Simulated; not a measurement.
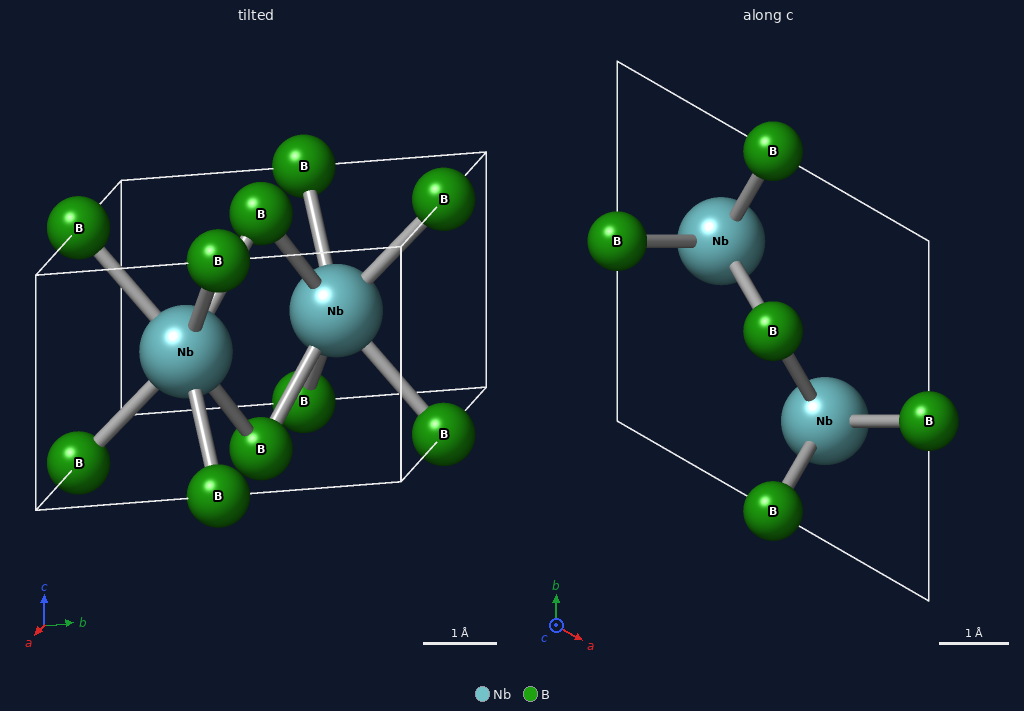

Ball-and-stick drawing of the structure, looking slightly off an axis and along the c axis. Lines trace the edges of the conventional unit cell. Cell: a = 5.28 Å, b = 5.28 Å, c = 3.36 Å, α = 90.00°, β = 90.00°, γ = 120.00°.

The initial geometry was a random cell made by a generator, so it need not be a real form of the compound. Earlier steps of the study, as a rule a relaxation of our own, may have changed the cell and positions, so they can lie some per cent off the listed ones. A calculation with the program used it as input.

### Caption:

It has the composition Nb₂B₃. Its lattice is primitive hexagonal, its space group P6/mmm (No. 191). With Z = 1, the cell contains 2 Nb, 3 B. Nb bonds to six B in a distorted trigonal prismatic arrangement at about 2.3 Å. The neighbours of B are four Nb in a distorted square planar arrangement at about 2.3 Å. Not all metal-metal contacts are counted. The bonds build a three-dimensional framework.

Run with DFT PBE, scalar-relativistic, plane waves, PAW and these settings: plane-wave cutoff 420 eV, k-points on a 12×12×12 grid, Gaussian smearing of 0.1 eV, no spin polarisation.

### Does it come out as a metal, or with a gap?

A metal: bands cross the Fermi level.

### State the Bader charges by element.

Nb +1.24 e; B -0.83 e.

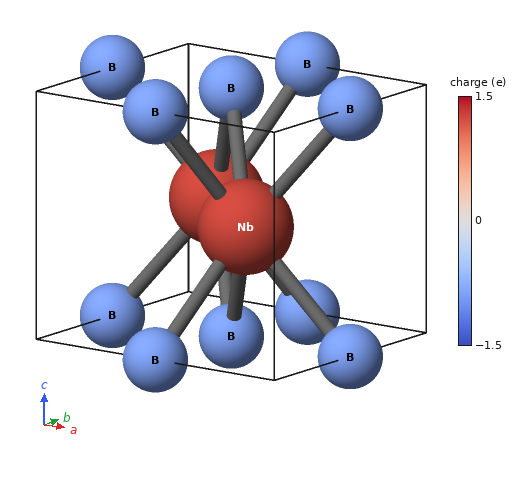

The atoms coloured by those charges. The run's cell of 5 atoms is drawn.

### Is the structure in equilibrium?

Yes. All forces vanish to within 0.01 eV/Å. The pressure is 0.0 GPa, close to zero.

Cost: the PBE single point behind this (5 atoms in its input) needed 68 s of wall time on one thread of Arm Neoverse V2, with a peak memory of 0.57 GiB. Launch command: `dft run input.yaml --threads 1 --pin off --max-ram 2560MiB --backend cpu --events-out ev --progress --plain --runs-dir out`. The host was shared with other jobs. The program was a development build.
